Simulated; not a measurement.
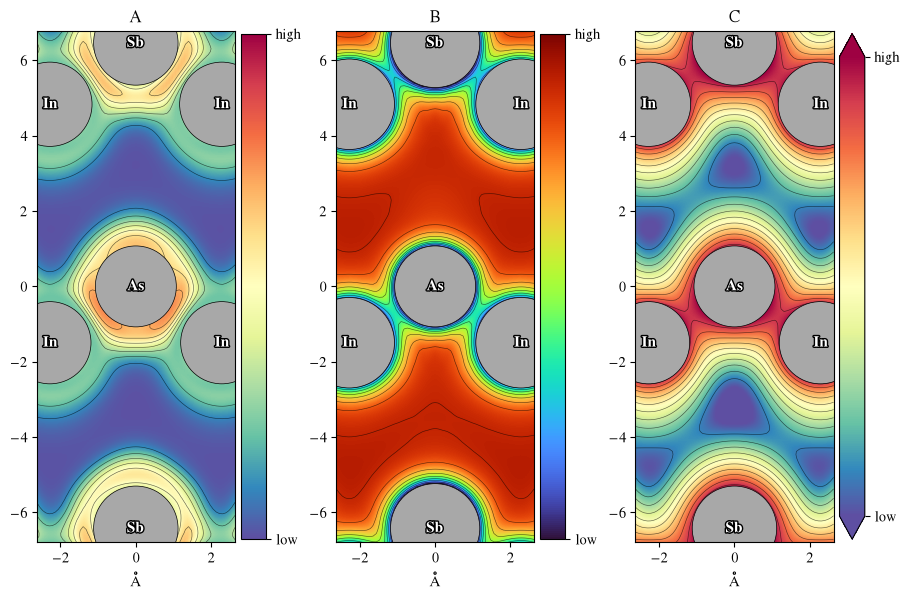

In$_{4}$Sb$_{3}$As: 3 fields on the (010) plane of the conventional cell, with unlabelled colour scales. Grey discs cover the atomic cores.

Space group Amm2; started from the ordered alloy on zincblende lattice prototype, which need not be the ambient phase.

Level of theory: DFT, PBE with spin-orbit coupling, plane waves, PAW.

### The panels show electron localisation function, electrostatic potential energy of an electron and valence pseudo-density in some order. Assign them.

Panel A: electron localisation function. Panel B: electrostatic potential energy of an electron (low next to the atoms, rising into the space between them). Panel C: valence pseudo-density. From the grid: In–Sb (2.80 Å): ρ is about 0.37 e/Å³ halfway; the ELF peaks at about 0.65 between the atoms.

The run behind this (8 atoms in its input) took 3.8 min of wall time on 4 threads of Arm Neoverse V2, with a peak memory of 3.5 GiB. The host was shared with other jobs. The program was a development build.
